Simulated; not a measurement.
## GdNi₅: single-point calculation (part 1 of 3)

- system: GdNi₅ (P6/mmm, 36 atoms in the cell)
- method: DFT PBEsol, scalar-relativistic, plane waves, PAW, spin-polarised

The structure was built on a prototype by a generator; it need not be a known phase. It belongs to a series of runs on one base structure; here: all 6 sites taken by Gd. Figures and captions count atoms from 1; the log counts them from 0 in places.

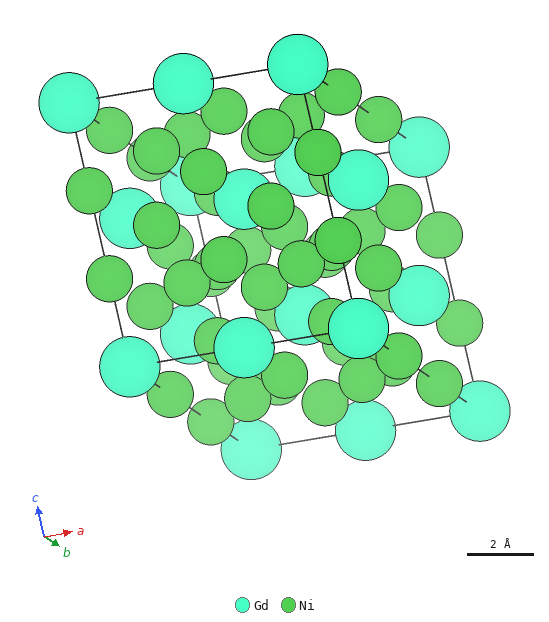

**Figure 1.** The input geometry (spheres-only view of the cell of the calculation, seen at an oblique angle). An atom can appear more than once, as a periodic image.

The input
```yaml
crystal:
  lattice:
    - [0.0, 0.0, -7.8069513549]
    - [0.0, -8.3557587312, 0.0]
    - [-7.2362993292, 4.1778793656, 0.0]
  atoms:
    - { symbol: Gd, position: [0.5, 0.3333333333, 0.6666666667], spin: 7.55 }
    - { symbol: Gd, position: [1.0, 0.3333333333, 0.6666666667], spin: 7.55 }
    - { symbol: Gd, position: [0.5, 0.0, 0.0], spin: 7.55 }
    - { symbol: Gd, position: [1.0, 0.0, 0.0], spin: 7.55 }
    - { symbol: Gd, position: [0.5, 0.6666666667, 0.3333333333], spin: 7.55 }
    - { symbol: Gd, position: [1.0, 0.6666666667, 0.3333333333], spin: 7.55 }
    - { symbol: Ni, position: [0.0, 0.3333333333, 0.3333333333], spin: 0.29 }
    - { symbol: Ni, position: [0.5, 0.3333333333, 0.3333333333], spin: 0.29 }
    - { symbol: Ni, position: [0.0, 1.0, 0.6666666667], spin: 0.29 }
    - { symbol: Ni, position: [0.5, 1.0, 0.6666666667], spin: 0.29 }
    - { symbol: Ni, position: [0.0, 0.6666666667, 0.0], spin: 0.29 }
    - { symbol: Ni, position: [0.5, 0.6666666667, 0.0], spin: 0.29 }
    - { symbol: Ni, position: [0.5, 0.3333333333, 1.0], spin: 0.29 }
    - { symbol: Ni, position: [1.0, 0.3333333333, 1.0], spin: 0.29 }
    - { symbol: Ni, position: [0.5, 1.0, 0.3333333333], spin: 0.29 }
    - { symbol: Ni, position: [1.0, 1.0, 0.3333333333], spin: 0.29 }
    - { symbol: Ni, position: [0.5, 0.6666666667, 0.6666666667], spin: 0.29 }
    - { symbol: Ni, position: [1.0, 0.6666666667, 0.6666666667], spin: 0.29 }
    - { symbol: Ni, position: [0.25, 0.1666666667, 0.3333333333], spin: 0.37 }
    - { symbol: Ni, position: [0.75, 0.1666666667, 0.3333333333], spin: 0.37 }
    - { symbol: Ni, position: [0.25, 0.8333333333, 0.6666666667], spin: 0.37 }
    - { symbol: Ni, position: [0.75, 0.8333333333, 0.6666666667], spin: 0.37 }
    - { symbol: Ni, position: [0.25, 0.5, 0.0], spin: 0.37 }
    - { symbol: Ni, position: [0.75, 0.5, 0.0], spin: 0.37 }
    - { symbol: Ni, position: [0.25, 0.3333333333, 0.1666666667], spin: 0.37 }
    - { symbol: Ni, position: [0.75, 0.3333333333, 0.1666666667], spin: 0.37 }
    - { symbol: Ni, position: [0.25, 1.0, 0.5], spin: 0.37 }
    - { symbol: Ni, position: [0.75, 1.0, 0.5], spin: 0.37 }
    - { symbol: Ni, position: [0.25, 0.6666666667, 0.8333333333], spin: 0.37 }
    - { symbol: Ni, position: [0.75, 0.6666666667, 0.8333333333], spin: 0.37 }
    - { symbol: Ni, position: [0.25, 0.5, 0.5], spin: 0.37 }
    - { symbol: Ni, position: [0.75, 0.5, 0.5], spin: 0.37 }
    - { symbol: Ni, position: [0.25, 0.1666666667, 0.8333333333], spin: 0.37 }
    - { symbol: Ni, position: [0.75, 0.1666666667, 0.8333333333], spin: 0.37 }
    - { symbol: Ni, position: [0.25, 0.8333333333, 0.1666666667], spin: 0.37 }
    - { symbol: Ni, position: [0.75, 0.8333333333, 0.1666666667], spin: 0.37 }
basis:
  ecutwfc: 420
kpoints:
  mp_grid: { grid: [4, 3, 3] }
hamiltonian:
  xc: pbesol
scf:
  occupations: { method: gaussian, width: 0.05 }
  lower_state_search: "off"
output:
  forces: true
  stress: true
  eigenvalues: true
  populations: true
  write_density: true
  write_potential: true
  elf: true
  volumetric_format: npy
magnetization:
  spin_polarized: true
```

Run as:
```bash
dft run input.yaml --threads 8 --pin off --max-ram 14336MiB --backend cpu --events-out ev --progress --plain --runs-dir out
```

Output
```
Gd: projections on atomic orbitals take those of the free atom [Kr 4d10] 4f7 5s2 5p6 5d1 6s2, of charge +0.00 (hamiltonian.pseudopotentials.projection_atoms); the dataset's partial waves leave at most 2.5e-4 of an orbital's norm unspanned inside its sphere
Engine: dft, aarch64-unknown-linux-gnu
Pseudopotentials: kind: paw
Pseudopotential: Gd, paw, valence charge 18, recommended cutoff 420 eV (normal), Gd.paw
Pseudopotential: Ni, paw, valence charge 18, recommended cutoff 420 eV (normal), Ni.paw
Functional definition: PBEsol
  exchange = pbesol_x
  correlation = pbesol_c
Crystal: 36 atoms, lattice volume = 472.046 Å³
Basis set: ecut = 420 eV, 9171 PW (Γ), exchange–correlation on 108×120×120 points (8 copies of the dense FFT grid, shifted against one another)
Bands: 423, of which v1, the nominal top of the filled ones, is band 324 counted from 1 (323 counted from 0)
Symmetry: 144 space group operations
Space group: P6/mmm (ITA 191), of the structure as read, at distance tolerance 7.8e-5 Å
Magnetic group: BNS 191.233 (UNI 1463), of the structure as read, at distance tolerance 7.8e-5 Å
k-points: 9 of 36
Non-local potential: Gd, projectors of the file, l = 0: 3, l = 1: 2, l = 2: 2, l = 3: 3
Non-local potential: Ni, projectors of the file, l = 0: 3, l = 1: 2, l = 2: 3, l = 3: 1
PAW form: soft (Blöchl's): semilocal exchange-correlation on the pseudo side does not see the compensation charge
PAW frozen core: Gd, regenerated for the run's functional, and the local potential with it (the file was generated under x = pbe(κ = 0.804, μ = 0.2195149727645171), c = pbe(β = 0.06672455060314922))
PAW frozen core: Ni, regenerated for the run's functional, and the local potential with it (the file was generated under x = pbe(κ = 0.804, μ = 0.2195149727645171), c = pbe(β = 0.06672455060314922))
PAW one-centre angular grid: Gd, 590 points (default); XC on 64 Gauss nodes
PAW one-centre angular grid: Ni, 590 points (default); XC on 64 Gauss nodes
Initial density: superposition of atomic densities (chi_scale 0.1, normalization cell, long waves kept (reshape's long-wave potential 0.00 eV rms))
Starting moments: Σ|m| = 55.44 μB on 36 of 36 sites
Initial wavefunctions: pseudopotential atomic-orbital guess
Functional: x = pbesol(κ = 0.804, μ = 0.12345679012345678), c = pbesol(β = 0.046)
SCF iter   1: F=—  HF=-229514.639525 eV  |F-HF|=—  |Δ(HF+E_count)|=         —  Δρ=1.61e-1 (↑1.60e-1 ↓1.61e-1)  dr2=4.54e1  dr2_m=9.58e1  M=49.478 μB ∫|m|=49.502 μB  β_m=0.30  ethr=3.10e-3  ⟨swp⟩=4.7  Hψ=22709  notcnv=0  defer=337
preconditioner: auto → Kerker (q_TF=auto, 2.876 Å⁻¹)  [metal: Δε(μ)=0.025 eV  Ē_g=8.046 eV  σ=0.050 eV  W_gap=0.27  n_scr=198 (ndim 8)  ℏωp=34.0 eV  f_vac=0.000  D(μ)=54.60/eV (n_scr^D=742)]
spin=Collinear: Kerker preconditioning applied to the charge; magnetization (m = ρ↑ − ρ↓) channel mixes plain (no charge-response kernel on spin).
SCF iter   2: F=—  HF=-229520.430632 eV  |F-HF|=—  |Δ(HF+E_count)|=    5.79e0  Δρ=1.38e-1 (↑1.11e-1 ↓1.38e-1)  dr2=3.02e1  dr2_m=5.84e1  M=49.377 μB ∫|m|=49.412 μB  β_m=0.30  ethr=3.10e-3  ⟨swp⟩=3.0  Hψ=12968  notcnv=0  defer=1196
SCF iter   3: F=—  HF=-229523.308186 eV  |F-HF|=—  |Δ(HF+E_count)|=    2.88e0  Δρ=9.29e-2 (↑7.77e-2 ↓9.29e-2)  dr2=7.91e0  dr2_m=2.99e1  M=48.573 μB ∫|m|=48.698 μB  β_m=0.30  ethr=3.10e-3  ⟨swp⟩=2.8  Hψ=11379  notcnv=0  defer=1190
SCF iter   4: F=—  HF=-229525.624103 eV  |F-HF|=—  |Δ(HF+E_count)|=    2.32e0  Δρ=6.52e-2 (↑5.50e-2 ↓6.52e-2)  dr2=2.19e0  dr2_m=1.52e1  M=48.351 μB ∫|m|=48.511 μB  β_m=0.30  ethr=1.22e-3  ⟨swp⟩=2.4  Hψ=9346  notcnv=0  defer=1200
SCF iter   5: F=—  HF=-229527.115681 eV  |F-HF|=—  |Δ(HF+E_count)|=    1.49e0  Δρ=4.62e-2 (↑4.34e-2 ↓4.62e-2)  dr2=8.79e-1  dr2_m=8.55e0  M=48.244 μB ∫|m|=48.445 μB  β_m=0.30  ethr=3.38e-4  ⟨swp⟩=3.4  Hψ=13152  notcnv=0  defer=1202
SCF iter   6: F=—  HF=-229527.491087 eV  |F-HF|=—  |Δ(HF+E_count)|=   3.75e-1  Δρ=3.26e-2 (↑3.22e-2 ↓3.26e-2)  dr2=3.24e-1  dr2_m=4.49e0  M=48.060 μB ∫|m|=48.298 μB  β_m=0.30  ethr=1.36e-4  ⟨swp⟩=2.8  Hψ=12018  notcnv=0  defer=1203
SCF iter   7: F=—  HF=-229527.816598 eV  |F-HF|=—  |Δ(HF+E_count)|=   3.26e-1  Δρ=2.47e-2 (↑2.47e-2 ↓2.12e-2)  dr2=3.44e-1  dr2_m=2.18e0  M=47.973 μB ∫|m|=48.231 μB  β_m=0.30  ethr=5.00e-5  ⟨swp⟩=3.1  Hψ=14561  notcnv=0  defer=1210
SCF iter   8: F=—  HF=-229528.020610 eV  |F-HF|=—  |Δ(HF+E_count)|=   2.04e-1  Δρ=1.81e-2 (↑1.81e-2 ↓1.50e-2)  dr2=1.80e-1  dr2_m=1.14e0  M=47.797 μB ∫|m|=48.095 μB  β_m=0.30  ethr=5.00e-5  ⟨swp⟩=2.3  Hψ=9490  notcnv=0  defer=1212
Mixer restart at iter 8: flushing history
spin-set hold released at iteration 8 (site moments contracting): the magnetisation degrees of freedom join the quasi-Newton model from the next iteration; the mixer history was flushed
SCF iter   9: F=—  HF=-229528.109617 eV  |F-HF|=—  |Δ(HF+E_count)|=   8.90e-2  Δρ=1.26e-2 (↑1.26e-2 ↓1.12e-2)  dr2=2.08e-2  dr2_m=6.06e-1  M=47.707 μB ∫|m|=48.035 μB  β_m=0.65  ethr=2.78e-5  ⟨swp⟩=2.8  Hψ=10827  notcnv=0  defer=1212
SCF iter  10: F=—  HF=-229528.431857 eV  |F-HF|=—  |Δ(HF+E_count)|=   3.22e-1  Δρ=1.40e-2 (↑1.36e-2 ↓1.40e-2)  dr2=2.69e0  dr2_m=3.93e-3  M=47.245 μB ∫|m|=47.685 μB  β_m=0.44  ethr=3.21e-6  ⟨swp⟩=3.2  Hψ=18212  notcnv=0  defer=1212
SCF iter  11: F=—  HF=-229528.215610 eV  |F-HF|=—  |Δ(HF+E_count)|=   2.16e-1  Δρ=3.53e-3 (↑2.92e-3 ↓3.53e-3)  dr2=1.45e-1  dr2_m=9.78e-4  M=47.463 μB ∫|m|=47.877 μB  β_m=0.32  ethr=3.21e-6  ⟨swp⟩=3.8  Hψ=18218  notcnv=0  defer=1210
SCF iter  12: F=—  HF=-229528.205954 eV  |F-HF|=—  |Δ(HF+E_count)|=   9.66e-3  Δρ=5.95e-4 (↑3.79e-4 ↓5.95e-4)  dr2=1.85e-3  dr2_m=6.09e-4  M=47.382 μB ∫|m|=47.811 μB  β_m=0.58  ethr=3.21e-6  ⟨swp⟩=2.3  Hψ=10884  notcnv=0  defer=1210
SCF iter  13: F=—  HF=-229528.207493 eV  |F-HF|=—  |Δ(HF+E_count)|=   1.54e-3  Δρ=7.58e-4 (↑4.27e-4 ↓7.58e-4)  dr2=4.88e-3  dr2_m=3.92e-4  M=47.338 μB ∫|m|=47.774 μB  β_m=0.58  ethr=2.86e-7  ⟨swp⟩=2.0  Hψ=11780  notcnv=0  defer=1210
SCF iter  14: F=—  HF=-229528.207598 eV  |F-HF|=—  |Δ(HF+E_count)|=   1.05e-4  Δρ=4.17e-4 (↑1.57e-4 ↓4.17e-4)  dr2=1.15e-3  dr2_m=1.48e-4  M=47.274 μB ∫|m|=47.714 μB  β_m=0.69  ethr=2.86e-7  ⟨swp⟩=2.1  Hψ=11201  notcnv=0  defer=1208
SCF iter  15: F=—  HF=-229528.207581 eV  |F-HF|=—  |Δ(HF+E_count)|=   1.71e-5  Δρ=3.55e-4 (↑3.55e-4 ↓6.90e-5)  dr2=3.44e-4  dr2_m=1.48e-4  M=47.231 μB ∫|m|=47.668 μB  β_m=0.85  ethr=1.78e-7  ⟨swp⟩=2.0  Hψ=10314  notcnv=0  defer=1208
SCF iter  16: F=—  HF=-229528.207712 eV  |F-HF|=—  |Δ(HF+E_count)|=   1.30e-4  Δρ=3.50e-4 (↑3.50e-4 ↓2.43e-4)  dr2=9.27e-4  dr2_m=1.52e-4  M=47.188 μB ∫|m|=47.620 μB  β_m=0.86  ethr=5.31e-8  ⟨swp⟩=2.3  Hψ=11766  notcnv=0  defer=1208
SCF iter  17: F=—  HF=-229528.207800 eV  |F-HF|=—  |Δ(HF+E_count)|=   8.83e-5  Δρ=2.76e-4 (↑1.73e-4 ↓2.76e-4)  dr2=3.42e-4  dr2_m=1.31e-4  M=47.024 μB ∫|m|=47.437 μB  β_m=0.93  ethr=5.31e-8  ⟨swp⟩=2.0  Hψ=11068  notcnv=0  defer=1208
SCF iter  18: F=—  HF=-229528.207863 eV  |F-HF|=—  |Δ(HF+E_count)|=   6.32e-5  Δρ=2.12e-4 (↑1.53e-4 ↓2.12e-4)  dr2=4.44e-5  dr2_m=1.23e-4  M=46.951 μB ∫|m|=47.354 μB  β_m=0.97  ethr=5.27e-8  ⟨swp⟩=2.0  Hψ=9394  notcnv=0  defer=1208
SCF iter  19: F=—  HF=-229528.207278 eV  |F-HF|=—  |Δ(HF+E_count)|=   5.85e-4  Δρ=2.78e-4 (↑2.78e-4 ↓1.66e-4)  dr2=4.44e-4  dr2_m=9.02e-5  M=46.872 μB ∫|m|=47.265 μB  β_m=0.07  ethr=6.85e-9  ⟨swp⟩=2.2  Hψ=12736  notcnv=0  defer=1208  recentre
SCF iter  20: F=—  HF=-229528.207197 eV  |F-HF|=—  |Δ(HF+E_count)|=   8.11e-5  Δρ=1.61e-4 (↑1.61e-4 ↓1.47e-4)  dr2=1.03e-5  dr2_m=1.00e-4  M=46.908 μB ∫|m|=47.306 μB  β_m=0.20  ethr=6.85e-9  ⟨swp⟩=2.0  Hψ=12312  notcnv=0  defer=1208
SCF iter  21: F=—  HF=-229528.207314 eV  |F-HF|=—  |Δ(HF+E_count)|=   1.18e-4  Δρ=5.67e-5 (↑5.59e-5 ↓5.67e-5)  dr2=2.42e-5  dr2_m=7.86e-6  M=46.723 μB ∫|m|=47.096 μB  β_m=0.48  ethr=1.59e-9  ⟨swp⟩=3.0  Hψ=14987  notcnv=0  defer=1208
SCF iter  22: F=—  HF=-229528.207325 eV  |F-HF|=—  |Δ(HF+E_count)|=   1.04e-5  Δρ=7.11e-5 (↑5.38e-5 ↓7.11e-5)  dr2=4.39e-5  dr2_m=6.14e-6  M=46.650 μB ∫|m|=47.010 μB  β_m=0.48  ethr=1.59e-9  ⟨swp⟩=2.0  Hψ=12178  notcnv=0  defer=1208
SCF iter  23: F=—  HF=-229528.207324 eV  |F-HF|=—  |Δ(HF+E_count)|=   5.58e-7  Δρ=5.87e-5 (↑5.87e-5 ↓5.78e-5)  dr2=6.47e-6  dr2_m=1.36e-5  M=46.626 μB ∫|m|=46.981 μB  β_m=0.63  ethr=1.59e-9  ⟨swp⟩=2.0  Hψ=10859  notcnv=0  defer=1208
SCF iter  24: F=—  HF=-229528.207333 eV  |F-HF|=—  |Δ(HF+E_count)|=   8.61e-6  Δρ=3.04e-5 (↑2.29e-5 ↓3.04e-5)  dr2=1.33e-6  dr2_m=2.86e-6  M=46.706 μB ∫|m|=47.074 μB  β_m=0.81  ethr=9.99e-10  ⟨swp⟩=2.3  Hψ=12426  notcnv=0  defer=1208
SCF iter  25: F=—  HF=-229528.207335 eV  |F-HF|=—  |Δ(HF+E_count)|=   1.88e-6  Δρ=2.15e-5 (↑1.70e-5 ↓2.15e-5)  dr2=2.20e-6  dr2_m=1.09e-6  M=46.665 μB ∫|m|=47.026 μB  β_m=0.68  ethr=2.05e-10  ⟨swp⟩=2.4  Hψ=12933  notcnv=0  defer=1208
SCF iter  26: F=—  HF=-229528.207335 eV  |F-HF|=—  |Δ(HF+E_count)|=   3.08e-7  Δρ=1.12e-5 (↑1.12e-5 ↓4.26e-6)  dr2=4.61e-7  dr2_m=1.77e-7  M=46.673 μB ∫|m|=47.036 μB  β_m=0.75  ethr=2.05e-10  ⟨swp⟩=2.0  Hψ=10567  notcnv=0  defer=1208
SCF iter  27: F=—  HF=-229528.207335 eV  |F-HF|=—  |Δ(HF+E_count)|=   2.50e-7  Δρ=1.28e-5 (↑1.28e-5 ↓1.04e-5)  dr2=1.76e-6  dr2_m=1.24e-8  M=46.681 μB ∫|m|=47.045 μB  β_m=0.50  ethr=7.12e-11  ⟨swp⟩=2.0  Hψ=11220  notcnv=0  defer=1208  recentre
SCF iter  28: F=-229528.207335 eV  HF=-229528.207335 eV  |F-HF|=6.57e-8  |Δ(HF+E_count)|=   1.56e-7  Δρ=3.57e-6 (↑3.57e-6 ↓2.59e-6)  dr2=7.78e-8  dr2_m=2.31e-8  M=46.678 μB ∫|m|=47.041 μB  ethr=1.54e-11  ⟨swp⟩=15.1  Hψ=61555  notcnv=0
SCF 1 converged in 28 iterations: F = -229528.207335 eV  dr2 = 7.78e-8
  greatest PAW one-centre occupation: 1.001 electrons in one spin orbital (limit 2), on the Ni atom at site 17 (counted from 0), in its partial waves of l = 1
```

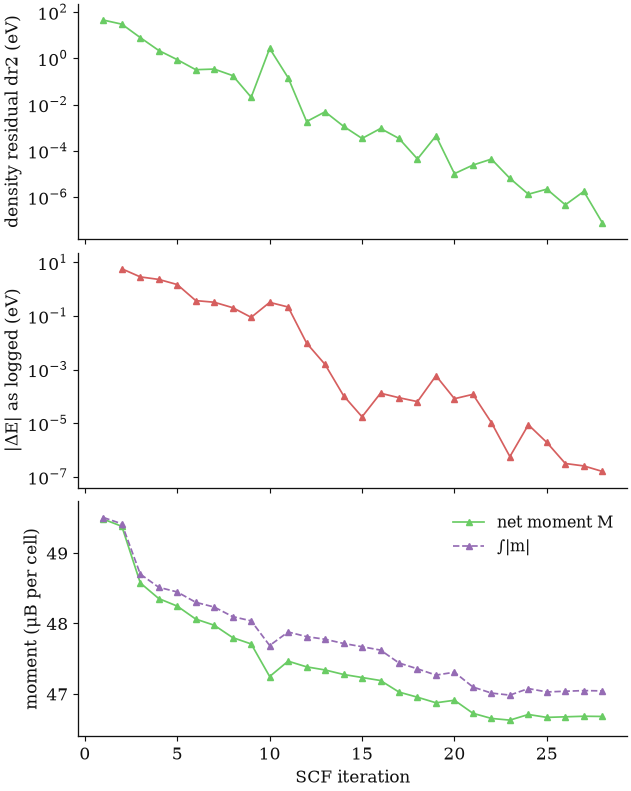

**Figure 2.** Convergence of the self-consistent field: density residual dr2, size of the energy change and magnetic moment against the SCF iteration. The residual falls unevenly and jumps up by a factor of two or more 6 times on the way down. The net moment goes from 49.5 to 46.7 μB per cell.

Time and hardware: the PBEsol single point behind this (36 atoms in its input) took 3.1 min of wall time on 8 threads of Arm Neoverse V1, with a peak memory of 8 GiB. The host was shared with other jobs. The program was a development build.
